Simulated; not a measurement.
System: rocksalt NaCl, space group Fm-3m (No. 225), 2 atoms in the primitive cell, relaxed with r2SCAN; unstrained, cubic a = 5.605 Å. All lengths are scaled by the strain listed; symmetry fixes the atoms. Points keep the names and reduced coordinates of the unstrained primitive cell. Method: PBE, built-in PAW set, no spin polarisation, no spin-orbit coupling, 8×8×8 k mesh, 420 eV cutoff.

At 0 % the lowest conduction levels at the points plotted lie 5.18 eV (Γ), 7.29 eV (L), 7.57 eV (X) and 8.25 eV (U) above the valence top at Γ.

### How does each level move from −4 % to +5 %?

Γ falls by 1.06 eV, L falls by 0.47 eV, X falls by 0.74 eV and U falls by 0.53 eV. Straight lines through the points have slopes of −117 at Γ, −52 at L, −84 at X and −59 at U (meV for each 1 % of strain). The points bend away from straight lines by up to 0.04 eV, so these are means over the range. The lowest is the one at Γ, over the whole range, so among these points the gap stays direct.

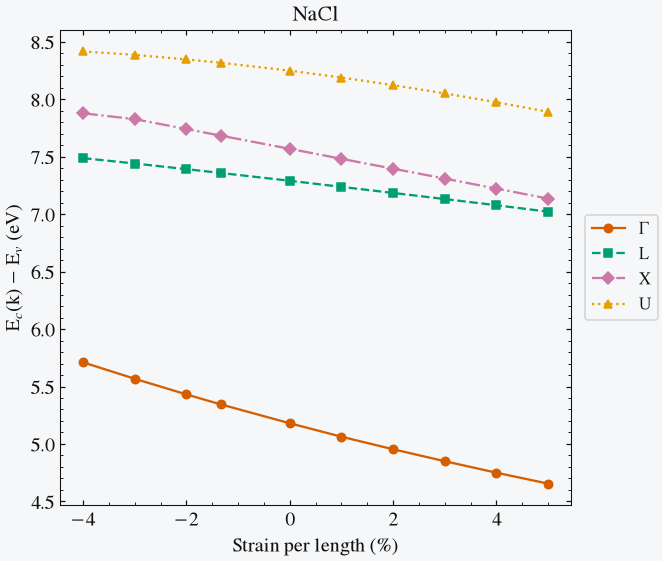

Lowest conduction level at each named k point, counted from the valence-band top at Γ. The names follow the standardised cell of this lattice; in reduced coordinates of the cell that was run, L is (0.5, 0.5, 0.5), X is (0.5, 0, 0.5) and U is (0.625, 0.25, 0.625).

```
 strain  Γ (eV)  L (eV)  X (eV)  U (eV)
   −4 %    5.71    7.49    7.88    8.42
   −3 %    5.57    7.44    7.83    8.38
   −2 %    5.43    7.39    7.74    8.35
−1.34 %    5.35    7.36    7.68    8.32
    0 %    5.18    7.29    7.57    8.25
   +1 %    5.06    7.24    7.48    8.19
   +2 %    4.95    7.18    7.40    8.12
   +3 %    4.85    7.13    7.31    8.05
   +4 %    4.75    7.08    7.22    7.97
   +5 %    4.65    7.02    7.13    7.89
```

LDA, GGA and most meta-GGA functionals understate gaps.

Time and hardware: 10 timed runs behind this (PBE single point; inputs of 2 atoms) took 0.38 to 1.1 s of wall time each (median 0.64 s), on 2 to 4 threads of AMD EPYC 7R13 (Zen 3) or Arm Neoverse V1 (where recorded). Some hosts were shared, and the program was a development build.
